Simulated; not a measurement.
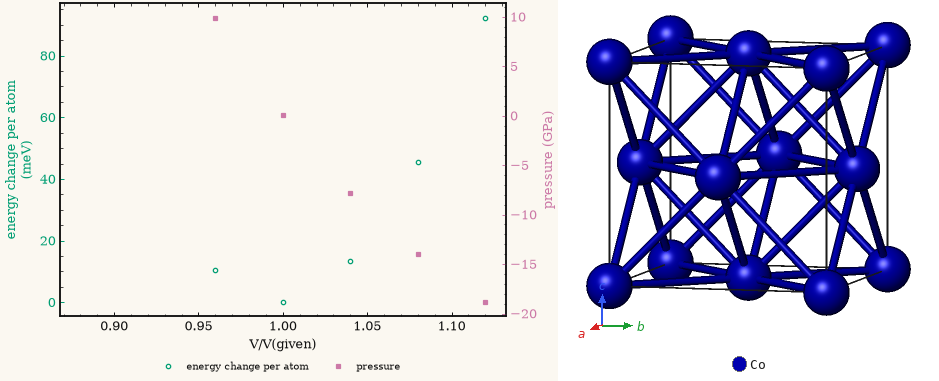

The picture above shows the energy change per atom and pressure against V/V(given) for Co, space group Fm-3m (No. 225). The conventional cell is drawn beside the plot.

Structure:
```
Co
1.0
     0.00000    1.75447    1.75447
     1.75447    0.00000    1.75447
     1.75447    1.75447    0.00000
Co
1
Direct
  0.00000 0.00000 0.00000
```

Computed with an electronic-structure code: plane-wave DFT, scalar-relativistic PAW made under PBE with cores redone for the functional, no dispersion; the given relaxed cell is scaled uniformly, energy at zero smearing counts from the unscaled cell, pressure at the given Fermi-Dirac smearing is positive in compression. Level: BLYP, no spin polarisation.

- wave cutoff: 420 eV
- smearing width: 0.1 eV
- k mesh: 17×17×17

V(given) is 10.80 Å³/atom.

The points at V/V(given) 0.88 and 0.92 are left out of the plot. What values does the calculation give there?

| V/V(given) | energy change per atom (meV) | pressure (GPa) |
| --- | --- | --- |
| 0.88 | 130 | 38.18 |
| 0.92 | 51 | 22.41 |

Limits of the calculation: held non-magnetic: a magnetic state may lie lower.

Timing: 7 timed runs behind this (BLYP equation of state) took 1.3 to 2.4 s of wall time each (median 1.6 s), on 2 threads (processor not recorded). The program was a development build.
